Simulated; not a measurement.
# K2Se (Fm-3m): how far a G0W0 gap depends on its settings

Aim: test how the G0W0 gap of K2Se built on the antifluorite prototype moves with the number of bands, the screening cutoff and the other choices.

The runs shown are made with an electronic-structure code. G0W0, plane waves. The values are computed, spin-unpolarised, and not measurements.

1 further run of the same task is left out (set aside as unsound or not needed).

**1. The structure to begin with**

The cell was relaxed beforehand with r2SCAN.

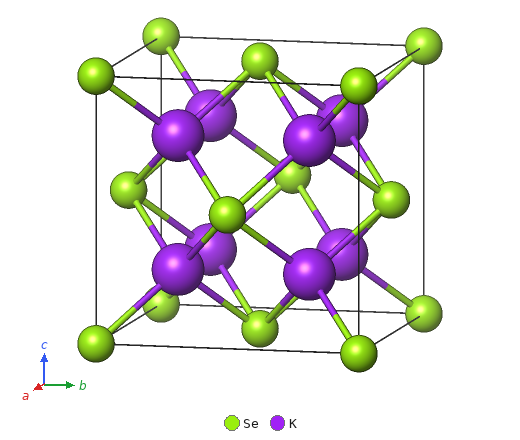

View slightly off an axis; selenium green, potassium purple. The conventional cell is drawn.

Coordinates:

```cif
data_structure
_symmetry_space_group_name_H-M 'Fm-3m'
_symmetry_Int_Tables_number 225
_cell_length_a 7.6810
_cell_length_b 7.6810
_cell_length_c 7.6810
_cell_angle_alpha 90.000
_cell_angle_beta 90.000
_cell_angle_gamma 90.000
_cell_volume 453.16
loop_
_atom_site_label
_atom_site_type_symbol
_atom_site_symmetry_multiplicity
_atom_site_Wyckoff_symbol
_atom_site_fract_x
_atom_site_fract_y
_atom_site_fract_z
_atom_site_occupancy
Se1 Se 4 a 0.00000 0.00000 0.00000 1
K1 K 8 c 0.25000 0.75000 0.75000 1
```

**2. From PBE, 45 empty bands, 120 eV**

Contents of input.yaml:

```yaml
crystal:
  lattice:
    - [0.0, 3.8404986271, 3.8404986271]
    - [3.8404986271, 0.0, 3.8404986271]
    - [3.8404986271, 3.8404986271, 0.0]
  atoms:
    - { symbol: Se, position: [0.0, 0.0, 0.0] }
    - { symbol: K, position: [0.25, 0.25, 0.25] }
    - { symbol: K, position: [0.75, 0.75, 0.75] }
kpoints:
  mp_grid: { grid: [2, 2, 2] }
hamiltonian:
  xc: pbe
scf:
  occupations: { method: fixed }
gw:
  n_empty_bands: 45
  ecut_chi: 120
  qp_bands: [v1, c1]
  qp_kpoints: band_edges
  screening: { model: contour_deformation }
```

Command:

```sh
> dft run input.yaml --threads 4 --pin off --max-ram 3686MiB --backend cpu --events-out ev --progress --plain --runs-dir out
```

What it wrote:

```text
Warning: RAYON_NUM_THREADS=4 ignored (pool sized by the plan → 4); use --threads N
Engine: dft, aarch64-unknown-linux-gnu
Pseudopotentials: kind: paw
Pseudopotential: Se, paw, valence charge 16, recommended cutoff 420 eV (normal), Se.paw
Pseudopotential: K, paw, valence charge 9, recommended cutoff 420 eV (normal), K.paw
Functional definition: PBE
  parameter kappa = 0.804
  parameter beta = 0.06672455060314922
  exchange = pbe_x(kappa = kappa, mu = beta*pi^2/3)
  correlation = pbe_c(beta = beta)
Crystal: 3 atoms, lattice volume = 113.290 Å³
Basis set: ecut = 420 eV, 2229 PW (Γ)
Bands: 21, of which v1, the nominal top of the filled ones, is band 17 counted from 1 (16 counted from 0)
Symmetry: 48 space group operations
Space group: Fm-3m (ITA 225), of the structure as read, at distance tolerance 4.8e-5 Å
k-points: 3 of 8
Non-local potential: Se, projectors of the file, l = 0: 2, l = 1: 2, l = 2: 3, l = 3: 1
Non-local potential: K, projectors of the file, l = 0: 3, l = 1: 2, l = 2: 2
PAW form: soft (Blöchl's): semilocal exchange-correlation on the pseudo side does not see the compensation charge
PAW one-centre angular grid: Se, 590 points (default); XC on 64 Gauss nodes
PAW one-centre angular grid: K, 110 points (default); XC on 64 Gauss nodes
Initial density: superposition of atomic densities (neutral atoms: chi_scale 0, normalization atom), corrected by the library's trained network
Initial wavefunctions: pseudopotential atomic-orbital guess
Functional: x = pbe(κ = 0.804, μ = 0.2195149727645171), c = pbe(β = 0.06672455060314922)
SCF iter   1: F=—  HF=-8547.871419 eV  |F-HF|=—  |Δ(HF+E_count)|=         —  Δρ=1.86e-3  dr2=1.06e-2  ethr=1.77e-3  ⟨swp⟩=4.7  Hψ=249  notcnv=0  defer=5
preconditioner: auto → none  [insulator: Δε(μ)=2.166 eV  Ē_g=13.923 eV  n_scr=14 (ndim 8)  ℏωp=15.6 eV  f_vac=0.194  ε∞_Penn≈2.3]
SCF iter   2: F=—  HF=-8547.867879 eV  |F-HF|=—  |Δ(HF+E_count)|=   3.54e-3  Δρ=8.78e-4  dr2=1.12e-3  ethr=3.10e-5  ⟨swp⟩=2.7  Hψ=109  notcnv=0  defer=5
SCF iter   3: F=—  HF=-8547.867567 eV  |F-HF|=—  |Δ(HF+E_count)|=   3.12e-4  Δρ=2.57e-4  dr2=1.00e-4  ethr=3.31e-6  ⟨swp⟩=2.3  Hψ=118  notcnv=0  defer=5
SCF iter   4: F=—  HF=-8547.867634 eV  |F-HF|=—  |Δ(HF+E_count)|=   6.69e-5  Δρ=6.66e-5  dr2=5.30e-6  ethr=2.95e-7  ⟨swp⟩=2.0  Hψ=99  notcnv=0  defer=5
SCF iter   5: F=—  HF=-8547.867638 eV  |F-HF|=—  |Δ(HF+E_count)|=   3.51e-6  Δρ=1.25e-5  dr2=2.15e-7  ethr=1.56e-8  ⟨swp⟩=2.3  Hψ=100  notcnv=0  defer=1
SCF iter   6: F=-8547.867638 eV  HF=-8547.867638 eV  |F-HF|=2.37e-8  |Δ(HF+E_count)|=   5.37e-7  Δρ=2.41e-6  dr2=5.70e-9  ethr=2.94e-10  ⟨swp⟩=5.3  Hψ=232  notcnv=0
SCF 1 converged in 6 iterations: F = -8547.867638 eV  dr2 = 5.70e-9
NSCF: frozen V_eff on 3 k-points
G₀W₀ screening: q 1/3
G₀W₀ screening: q 2/3
G₀W₀ screening: q 3/3
G₀W₀ self-energy: k 1/3
G₀W₀ self-energy: k 2/3
G₀W₀ self-energy: k 3/3
NSCF: frozen V_eff on 1 k-points
NSCF: frozen V_eff on 1 k-points
SCF converged after 6 iterations
Free energy (F): -8547.867638 eV
Harris-Foulkes:  -8547.867638 eV  (|F-HF|=2.37e-8)
Internal energy: -8547.867638 eV  (E = F + TS)
E sigma→0 (E₀):  -8547.867638 eV
Fermi energy:    2.885804 eV
--- Per-component energies (eV) ---
  E_band       = -643.487034
  E_kinetic    = 628.559332
  E_local      = -4287.030129  (includes V_loc(G=0)·N_el)
  E_nonlocal   = -570.766072
  E_hartree    = 1927.024541
  E_xc         = -375.863265
  E_vxc        = -429.695430  (∫ρ·V_xc dr)
  E_paw        = -3474.919972  (= ΣΔE_a)
  E_vpaw       = 161.398679  (= ΣTr[D̂ρ^β])
  E_aug_tail   = -0.000588  (compensation charges beyond the density's cutoff)
  E_ewald      = -2394.871485
  E_smearing   = -0.000000  (= −TS)
  E_closure    = 0.000000  (closes the sum)
  Σ components = -8547.867638   (vs F -8547.867638, Δ=0.00e0)
--- Band table (eV) ---
  k-point 0: bands = ["-41.8843", "-41.8843", "-41.8843", "-41.8827", "-41.8827", "-26.5435", "-26.4896", "-10.1184", "-10.1184", "-10.1184", "-9.9420", "-9.9420", "-9.9420", "-7.1052", "2.7506", "2.7506", "2.7506", "5.0023", "8.1466", "8.1466", "10.1586"]
  k-point 1: bands = ["-41.8843", "-41.8843", "-41.8843", "-41.8827", "-41.8827", "-26.5160", "-26.5159", "-10.1137", "-10.0483", "-10.0396", "-10.0396", "-10.0315", "-10.0315", "-6.9468", "2.2194", "2.8533", "2.8533", "7.3468", "7.5692", "8.3641", "8.3641"]
  k-point 2: bands = ["-41.8843", "-41.8843", "-41.8843", "-41.8827", "-41.8827", "-26.5246", "-26.5067", "-10.2726", "-10.1630", "-10.1630", "-9.9148", "-9.9148", "-9.8921", "-6.9070", "2.1187", "2.8858", "2.8858", "6.2290", "7.7798", "9.2148", "9.3907"]
--- G₀W₀: contour deformation, 6 samples at zero and on the imaginary axis and 1 off it, 8 q-points, 45 empty bands' worth ---
  eigenvalues of the whole cell's RPA ε∞ on this k-mesh (on a slab, of 1 + 4πα/V) = 3.9325, 3.9325, 3.9325; static W/v taken at q = 0 is 0.254291
  bands read: the sum over 62 bands ends inside a degenerate multiplet in 1 slot, whose members it reads at an even weight; the widest, k=1: bands 62 to 63 (counted from 1) at 1/2 each
  gw.qp_kpoints: band_edges: 3 of 3 stored k-points solved, in 1 pass; an edge of the gap read off the rows below is read off those points alone
    ik  band        ε_KS         Σx   Σc(E_QP)       V_xc       Z   E_QP_lin       E_QP  E_QP is
     0    17      2.7506   -15.9929     2.6106   -12.7337  0.7332     2.0849     2.1021  root
     0    18      5.0023    -3.6312    -2.9696    -7.0161  0.7816     5.4233     5.4175  root
     1    17      2.8533   -16.3447     2.6317   -13.0719  0.7334     2.1955     2.2122  root
     1    18      7.3468    -4.0990    -3.2521    -8.0267  0.7752     8.0405     8.0224  root
     2    17      2.8858   -16.4982     2.6352   -13.2040  0.7337     2.2092     2.2268  root
     2    18      6.2290    -2.6688    -2.9242    -5.9552  0.7792     6.5960     6.5913  root
```

Run time: 2.6 s. Hardware: 4 threads of Arm Neoverse N1, shared host; peak memory 0.33 GiB.

With 45 empty bands and 120 eV for the screening, the 2×2×2 mesh shows 2.12 eV for PBE and 3.19 eV for the quasiparticles (+1.07 eV). The renormalisation factors Z of the two edge bands lie between 0.73 and 0.78.

**3. From PBE, 2 empty bands, 80 eV**

Edit input.yaml of step 2 so:

```diff
@@ -16,4 +16,4 @@
 gw:
-  n_empty_bands: 45
-  ecut_chi: 120
+  n_empty_bands: 2
+  ecut_chi: 80
   qp_bands: [v1, c1]
```

Command:

```sh
> dft run input.yaml --threads 4 --pin off --max-ram 3686MiB --backend cpu --events-out ev --progress --plain --runs-dir out
```

What it wrote (excerpt; [...] marks lines left out):

```text
Warning: RAYON_NUM_THREADS=4 ignored (pool sized by the plan → 4); use --threads N
[...]
[... 4 set-up lines as earlier in the session ...]
[...]
Crystal: 3 atoms, lattice volume = 113.290 Å³
Basis set: ecut = 420 eV, 2229 PW (Γ)
Bands: 21, of which v1, the nominal top of the filled ones, is band 17 counted from 1 (16 counted from 0)
[... 2 set-up lines as earlier in the session ...]
k-points: 3 of 8
[...]
SCF iter   1: F=—  HF=-8547.871419 eV  |F-HF|=—  |Δ(HF+E_count)|=         —  Δρ=1.86e-3  dr2=1.06e-2  ethr=1.77e-3  ⟨swp⟩=4.7  Hψ=249  notcnv=0  defer=5
[...]
  bands read: the sum over 19 bands ends inside a degenerate multiplet in 1 slot, whose members it reads at an even weight; the widest, k=0: bands 19 to 20 (counted from 1) at 1/2 each
  gw.qp_kpoints: band_edges: 3 of 3 stored k-points solved, in 1 pass; an edge of the gap read off the rows below is read off those points alone
  `?` marks the rows in doubt; gw_qp.tsv's column doubts and the gw_qp event give each row's grounds
    ik  band        ε_KS         Σx   Σc(E_QP)       V_xc       Z   E_QP_lin       E_QP  E_QP is
     0    17      2.7506   -15.9929     2.5546   -12.7337  0.7337     2.0159     2.0460  root
     0    18      5.0023    -3.6312    -2.0963    -7.0161  0.7764     6.3960     6.2908  root ?
     1    17      2.8533   -16.3447     2.5581   -13.0719  0.7347     2.1078     2.1386  root
     1    18      7.3468    -4.0990    -2.2330    -8.0267  0.7891     9.2917     9.0415  root ?
     2    17      2.8858   -16.4982     2.5571   -13.2040  0.7353     2.1160     2.1488  root
     2    18      6.2290    -2.6688    -2.1419    -5.9552  0.7721     7.4554     7.3736  root
```

Run time: 1.6 s. Hardware: 4 threads of Arm Neoverse N1, shared host; peak memory 0.29 GiB.

The run ends with 4.14 eV on its mesh, which is not to be quoted. So few empty bands can't build the screening or the self-energy.

**4. From PBE, 90 empty bands, 110 eV**

Edit input.yaml of step 3 so:

```diff
@@ -16,6 +16,6 @@
 gw:
-  n_empty_bands: 2
-  ecut_chi: 80
+  n_empty_bands: 90
+  ecut_chi: 110
   qp_bands: [v1, c1]
   qp_kpoints: band_edges
-  screening: { model: contour_deformation }
+  screening: { model: godby_needs }
```

Command:

```sh
> dft run input.yaml --threads 4 --pin off --max-ram 3686MiB --backend cpu --events-out ev --progress --plain --runs-dir out
```

What it wrote:

```text
Warning: RAYON_NUM_THREADS=4 ignored (pool sized by the plan → 4); use --threads N
[... 9 set-up lines as earlier in the session ...]
Crystal: 3 atoms, lattice volume = 113.290 Å³
Basis set: ecut = 420 eV, 2229 PW (Γ)
Bands: 21, of which v1, the nominal top of the filled ones, is band 17 counted from 1 (16 counted from 0)
[... 2 set-up lines as earlier in the session ...]
k-points: 3 of 8
[... 8 set-up lines as earlier in the session ...]
SCF iter   1: F=—  HF=-8547.871419 eV  |F-HF|=—  |Δ(HF+E_count)|=         —  Δρ=1.86e-3  dr2=1.06e-2  ethr=1.77e-3  ⟨swp⟩=4.7  Hψ=249  notcnv=0  defer=5
preconditioner: auto → none  [insulator: Δε(μ)=2.166 eV  Ē_g=13.923 eV  n_scr=14 (ndim 8)  ℏωp=15.6 eV  f_vac=0.194  ε∞_Penn≈2.3]
SCF iter   2: F=—  HF=-8547.867879 eV  |F-HF|=—  |Δ(HF+E_count)|=   3.54e-3  Δρ=8.78e-4  dr2=1.12e-3  ethr=3.10e-5  ⟨swp⟩=2.7  Hψ=109  notcnv=0  defer=5
SCF iter   3: F=—  HF=-8547.867567 eV  |F-HF|=—  |Δ(HF+E_count)|=   3.12e-4  Δρ=2.57e-4  dr2=1.00e-4  ethr=3.31e-6  ⟨swp⟩=2.3  Hψ=118  notcnv=0  defer=5
SCF iter   4: F=—  HF=-8547.867634 eV  |F-HF|=—  |Δ(HF+E_count)|=   6.69e-5  Δρ=6.66e-5  dr2=5.30e-6  ethr=2.95e-7  ⟨swp⟩=2.0  Hψ=99  notcnv=0  defer=5
SCF iter   5: F=—  HF=-8547.867638 eV  |F-HF|=—  |Δ(HF+E_count)|=   3.51e-6  Δρ=1.25e-5  dr2=2.15e-7  ethr=1.56e-8  ⟨swp⟩=2.3  Hψ=100  notcnv=0  defer=1
SCF iter   6: F=-8547.867638 eV  HF=-8547.867638 eV  |F-HF|=2.37e-8  |Δ(HF+E_count)|=   5.37e-7  Δρ=2.41e-6  dr2=5.70e-9  ethr=2.94e-10  ⟨swp⟩=5.3  Hψ=232  notcnv=0
SCF 1 converged in 6 iterations: F = -8547.867638 eV  dr2 = 5.70e-9
NSCF: frozen V_eff on 3 k-points
G₀W₀ screening: q 1/3
G₀W₀ screening: q 2/3
G₀W₀ screening: q 3/3
G₀W₀ self-energy: k 1/3
G₀W₀ self-energy: k 2/3
G₀W₀ self-energy: k 3/3
NSCF: frozen V_eff on 1 k-points
NSCF: frozen V_eff on 1 k-points
SCF converged after 6 iterations
Free energy (F): -8547.867638 eV
Harris-Foulkes:  -8547.867638 eV  (|F-HF|=2.37e-8)
Internal energy: -8547.867638 eV  (E = F + TS)
E sigma→0 (E₀):  -8547.867638 eV
Fermi energy:    2.885804 eV
--- Per-component energies (eV) ---
  E_band       = -643.487034
  E_kinetic    = 628.559332
  E_local      = -4287.030129  (includes V_loc(G=0)·N_el)
  E_nonlocal   = -570.766072
  E_hartree    = 1927.024541
  E_xc         = -375.863265
  E_vxc        = -429.695430  (∫ρ·V_xc dr)
  E_paw        = -3474.919972  (= ΣΔE_a)
  E_vpaw       = 161.398679  (= ΣTr[D̂ρ^β])
  E_aug_tail   = -0.000588  (compensation charges beyond the density's cutoff)
  E_ewald      = -2394.871485
  E_smearing   = -0.000000  (= −TS)
  E_closure    = 0.000000  (closes the sum)
  Σ components = -8547.867638   (vs F -8547.867638, Δ=0.00e0)
--- Band table (eV) ---
  k-point 0: bands = ["-41.8843", "-41.8843", "-41.8843", "-41.8827", "-41.8827", "-26.5435", "-26.4896", "-10.1184", "-10.1184", "-10.1184", "-9.9420", "-9.9420", "-9.9420", "-7.1052", "2.7506", "2.7506", "2.7506", "5.0023", "8.1466", "8.1466", "10.1586"]
  k-point 1: bands = ["-41.8843", "-41.8843", "-41.8843", "-41.8827", "-41.8827", "-26.5160", "-26.5159", "-10.1137", "-10.0483", "-10.0396", "-10.0396", "-10.0315", "-10.0315", "-6.9468", "2.2194", "2.8533", "2.8533", "7.3468", "7.5692", "8.3641", "8.3641"]
  k-point 2: bands = ["-41.8843", "-41.8843", "-41.8843", "-41.8827", "-41.8827", "-26.5246", "-26.5067", "-10.2726", "-10.1630", "-10.1630", "-9.9148", "-9.9148", "-9.8921", "-6.9070", "2.1187", "2.8858", "2.8858", "6.2290", "7.7798", "9.2148", "9.3907"]
--- G₀W₀: ω_p = 20.3423 eV, 8 q-points, 90 empty bands' worth ---
  eigenvalues of the whole cell's RPA ε∞ on this k-mesh (on a slab, of 1 + 4πα/V) = 3.9462, 3.9462, 3.9462; static W/v taken at q = 0 is 0.253411
  GN-PPA: 241196/732677 pairs with Re ω̃² < 0 across q-mesh
  bands read: the sum over 107 bands ends inside a degenerate multiplet in 1 slot, whose members it reads at an even weight; the widest, k=0: bands 107 to 109 (counted from 1) at 1/3 each
  gw.qp_kpoints: band_edges: 3 of 3 stored k-points solved, in 1 pass; an edge of the gap read off the rows below is read off those points alone
    ik  band        ε_KS         Σx   Σc(E_QP)       V_xc       Z   E_QP_lin       E_QP  E_QP is
     0    17      2.7506   -15.9929     2.2718   -12.7337  0.7825     1.7508     1.7632  root
     0    18      5.0023    -3.6312    -3.1036    -7.0161  0.8253     5.2843     5.2835  root
     1    17      2.8533   -16.3447     2.2921   -13.0719  0.7824     1.8600     1.8726  root
     1    18      7.3468    -4.0990    -3.3975    -8.0267  0.8198     7.8819     7.8770  root
     2    17      2.8858   -16.4982     2.2968   -13.2040  0.7825     1.8753     1.8884  root
     2    18      6.2290    -2.6688    -3.0669    -5.9552  0.8257     6.4490     6.4486  root
```

Run time: 3.5 s. Hardware: 4 threads of Arm Neoverse N1, shared host; peak memory 0.36 GiB.

On its 2×2×2 mesh the gap goes from 2.12 eV (PBE) to 3.40 eV, a shift of +1.28 eV, with 90 empty bands and a screening cutoff of 110 eV. The renormalisation factors Z of the two edge bands lie between 0.78 and 0.83.

**5. From PBE, 60 empty bands, 80 eV**

Edit input.yaml of step 4 so:

```diff
@@ -16,6 +16,6 @@
 gw:
-  n_empty_bands: 90
-  ecut_chi: 110
+  n_empty_bands: 60
+  ecut_chi: 80
   qp_bands: [v1, c1]
   qp_kpoints: band_edges
-  screening: { model: godby_needs }
+  screening: { model: contour_deformation }
```

Command:

```sh
> dft run input.yaml --threads 4 --pin off --max-ram 3686MiB --backend cpu --events-out ev --progress --plain --runs-dir out
```

What it wrote (excerpt; [...] marks lines left out):

```text
Warning: RAYON_NUM_THREADS=4 ignored (pool sized by the plan → 4); use --threads N
[...]
[... 4 set-up lines as earlier in the session ...]
[...]
Crystal: 3 atoms, lattice volume = 113.290 Å³
Basis set: ecut = 420 eV, 2229 PW (Γ)
Bands: 21, of which v1, the nominal top of the filled ones, is band 17 counted from 1 (16 counted from 0)
[... 2 set-up lines as earlier in the session ...]
k-points: 3 of 8
[...]
SCF iter   1: F=—  HF=-8547.871419 eV  |F-HF|=—  |Δ(HF+E_count)|=         —  Δρ=1.86e-3  dr2=1.06e-2  ethr=1.77e-3  ⟨swp⟩=4.7  Hψ=249  notcnv=0  defer=5
[...]
  eigenvalues of the whole cell's RPA ε∞ on this k-mesh (on a slab, of 1 + 4πα/V) = 3.9414, 3.9414, 3.9414; static W/v taken at q = 0 is 0.253714
  bands read: the sum over 77 bands ends inside a degenerate multiplet in 1 slot, whose members it reads at an even weight; the widest, k=0: bands 76 to 78 (counted from 1) at 2/3 each
  gw.qp_kpoints: band_edges: 3 of 3 stored k-points solved, in 1 pass; an edge of the gap read off the rows below is read off those points alone
    ik  band        ε_KS         Σx   Σc(E_QP)       V_xc       Z   E_QP_lin       E_QP  E_QP is
     0    17      2.7506   -15.9929     2.5016   -12.7337  0.7326     1.9689     1.9931  root
     0    18      5.0023    -3.6312    -3.0371    -7.0161  0.7811     5.3540     5.3500  root
     1    17      2.8533   -16.3447     2.5215   -13.0719  0.7328     2.0784     2.1020  root
     1    18      7.3468    -4.0990    -3.3386    -8.0267  0.7743     7.9492     7.9358  root
     2    17      2.8858   -16.4982     2.5275   -13.2040  0.7332     2.0945     2.1191  root
     2    18      6.2290    -2.6688    -2.9824    -5.9552  0.7788     6.5363     6.5330  root
```

Wall time 2.3 s (4 threads of Arm Neoverse N1, shared host); peak memory 0.33 GiB.

On its 2×2×2 mesh the gap goes from 2.12 eV (PBE) to 3.23 eV, a shift of +1.11 eV, with 60 empty bands and a screening cutoff of 80 eV. The renormalisation factors Z of the two edge bands lie between 0.73 and 0.78.

**6. All runs side by side**

```
start  potentials  frequencies  empty bands  cutoff (eV)   mesh  Kohn-Sham gap (eV)  G0W0 gap (eV)
  PBE         PAW         full           45          120  2×2×2                2.12           3.19
  PBE         PAW         pole           90          110  2×2×2                2.12           3.40
  PBE         PAW         full           60           80  2×2×2                2.12           3.23
```

Gaps are those on each run's own mesh. Runs that failed or were set aside have no row.

What this shows: Over the runs in the table the G0W0 gap on the mesh spans 3.19 to 3.40 eV, and the shift from the starting levels +1.07 to +1.28 eV; where more than one setting differs between two runs, no single one explains their difference. G0W0 values are finite-basis, finite-mesh values.
